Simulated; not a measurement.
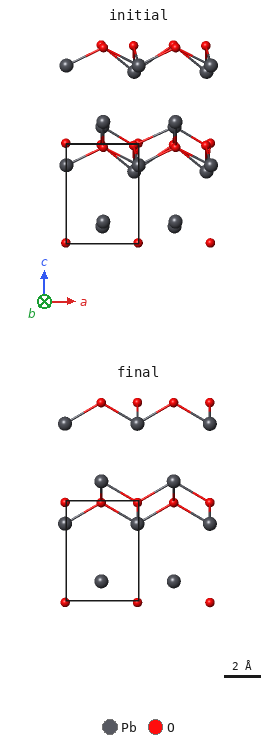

The structure of crystalline PbO (built on the PbO type) (coarse preliminary run) before (top) and after (bottom) a relaxation, at one scale.

A ball-and-stick model of the cell of the calculation, repeated 2 × 1 × 2 with one cell outlined, seen along the b axis.

Case: atoms moved at random (sigma 0.15 Å), then relaxed.

Computed with DFT PBE, scalar-relativistic, plane waves, PAW. Settings: plane-wave cutoff 420 eV; k-point mesh 6 × 3 × 5; occupations gaussian; smearing width 0.05 eV; no spin polarisation; cell and atoms relaxed; force threshold 0.02 eV/Å; at most 80 steps.

**What changed between the two?**

The atom that moves furthest relative to the cell is a Pb atom (0.35 Å along [3 −1 3]). By element the largest moves are Pb 0.35 Å, O 0.23 Å. Cell: a 4.057 → 4.064 Å (+0.2 %), b 8.114 → 8.097 Å (−0.2 %), c 5.597 → 5.614 Å (+0.3 %). Volume +0.3 %. Among the contacts that change: O–Pb 2.690 → 2.353 Å, O–Pb 2.049 → 2.353 Å, O–Pb 2.135 → 2.351 Å, O–Pb 2.545 → 2.350 Å. Bond angles that change, for instance: O–Pb–O 104.1° → 118.9°, O–Pb–O 60.9° → 75.2°, O–Pb–O 89.2° → 75.2°. Within 0.06 Å the space group is P1 at the start and P4/nmm at the end; at a tighter tolerance it can be lower. After 4 accepted moves (5 points after the start) the energy has fallen by 1.470 eV per cell of the calculation. The largest force component goes from 2.8 to 0.0053 eV/Å. The pressure goes from 0.75 to 0.00 GPa. The SCF was repeated once at an unchanged geometry on a basis and grid sized afresh for the cell, which shifted the energy by 0.9 meV per cell of the calculation at most.

Limits of the set-up: without a dispersion correction the spacing of layers or molecules that only dispersion holds together is unreliable.

The PBE cell relaxation behind this (8 atoms in its input) took 2.3 min of wall time on 2 threads of Arm Neoverse V2, with a peak memory of 0.6 GiB. Launch command: `dft run input.yaml --threads 2 --pin off --max-ram 2662MiB --backend cpu --events-out ev --progress --plain --runs-dir out`. The host was shared with other jobs. The program was a development build.
